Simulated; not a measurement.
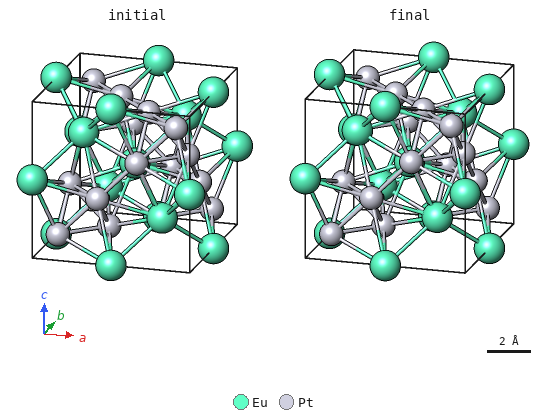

The structure of a crystal of EuPt2 (a generated structure, set up in Fd-3m) before (left) and after (right) a relaxation, at one scale.

Style: ball-and-stick. Shown: the conventional cell (4 times the calculation's cell), slightly off an axis. Lengths and directions refer to the drawn axes.

Computed with an electronic-structure code, DFT PBE, scalar-relativistic, plane waves, PAW.

Input
```yaml
crystal:
  lattice:
    - [0.0, 3.83319371, 3.83319371]
    - [3.83319371, 0.0, 3.83319371]
    - [3.83319371, 3.83319371, 0.0]
  atoms:
    - { symbol: Eu, position: [0.75, 0.75, 0.75], spin: 7.38 }
    - { symbol: Eu, position: [0.5, 0.5, 0.5], spin: 7.38 }
    - { symbol: Pt, position: [0.125, 0.125, 0.125] }
    - { symbol: Pt, position: [0.625, 0.125, 0.125] }
    - { symbol: Pt, position: [0.125, 0.625, 0.125] }
    - { symbol: Pt, position: [0.125, 0.125, 0.625] }
basis:
  ecutwfc: 420
kpoints:
  mp_grid: { grid: [8, 8, 8] }
hamiltonian:
  xc: pbe
scf:
  occupations: { method: gaussian, width: 0.05 }
  lower_state_search: "off"
output:
  forces: true
  stress: true
  eigenvalues: true
  populations: true
  hubbard: { sites: [{ species: Eu, l: f }] }
  write_density: true
  write_potential: true
  elf: true
  volumetric_format: npy
magnetization:
  spin_polarized: true
relax:
  adjacent_minimum: "off"
  f_tol: 0.005
  max_steps: 80
  cell: { stress_tol: 0.05 }
```

Run as
```bash
dft run input.yaml --threads 8 --pin off --max-ram 14336MiB --backend cpu --events-out ev --progress --plain --runs-dir out
```

Describe what moved and what it gained.

The energy falls by 0.122 eV per cell of the calculation in 2 accepted moves (4 points after the start). All forces vanish by symmetry, so only the cell relaxes. The pressure goes from 7.30 to −0.03 GPa. The line search rejected the trial step at point 1 of the run, counted from 0. At 1 point the geometry stayed and the basis and grid were re-selected for the new cell (energy shift of 2.6 meV per cell of the calculation at most each time). No atom moves by more than 0.005 Å relative to the cell. The volume changes by +5.0 %, with a = b = c 7.666 → 7.792 Å (+1.6 %). Some distances before and after: Eu1–Eu2 3.320 → 3.374 Å, Eu1–Pt3 3.178 → 3.231 Å, Pt3–Pt4 2.710 → 2.755 Å. The space group stays Fd-3m (No. 227). Cost: 31 s on 8 threads of Arm Neoverse V2, with other jobs on the host, peak memory 0.92 GiB.

Limits of the set-up: 4f states are treated without a Hubbard U.
